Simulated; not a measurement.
The compound is YbS (space group P-6m2, No. 187), taken as the geometry relaxed at fixed volume with DFT PBEsol, scalar-relativistic, plane waves, PAW; the starting structure was generated, so it need not be a known form of this composition.

```cif
data_structure
_symmetry_space_group_name_H-M 'P-6m2'
_symmetry_Int_Tables_number 187
_cell_length_a 3.8196
_cell_length_b 3.8196
_cell_length_c 3.5314
_cell_angle_alpha 90.000
_cell_angle_beta 90.000
_cell_angle_gamma 120.000
_cell_volume 44.62
loop_
_atom_site_label
_atom_site_type_symbol
_atom_site_symmetry_multiplicity
_atom_site_Wyckoff_symbol
_atom_site_fract_x
_atom_site_fract_y
_atom_site_fract_z
_atom_site_occupancy
Yb1 Yb 1 a 0.00000 0.00000 0.00000 1
S1 S 1 f 0.66667 0.33333 0.50000 1
```

Bonds are taken as S–Yb below 3.2 Å. The graph is simplified in the usual way: terminal and isolated atoms are pruned, two-connected atoms become edges.

Derive the underlying net.

The result is a uninodal 6-connected, three-periodic net: Yb and S are 6-connected nodes. It is the acs net, known from WC. It is a single net, without interpenetration.

```tsv
node	links	point symbol	coordination sequence
Yb and S	6	4⁹·6⁶	6 20 42 74 114 164
```

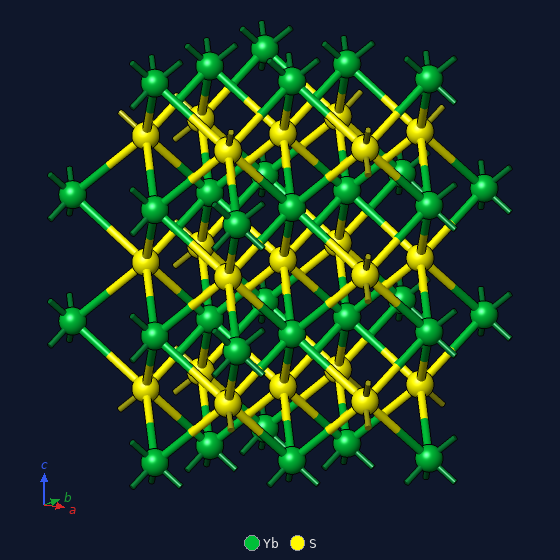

Nodes are coloured by element. Edges to nodes outside the piece are drawn as stubs.

Run time: the PBEsol fixed-volume relaxation behind this (2 atoms in its input) took 14 s on 4 threads (processor not recorded). The program was a development build.
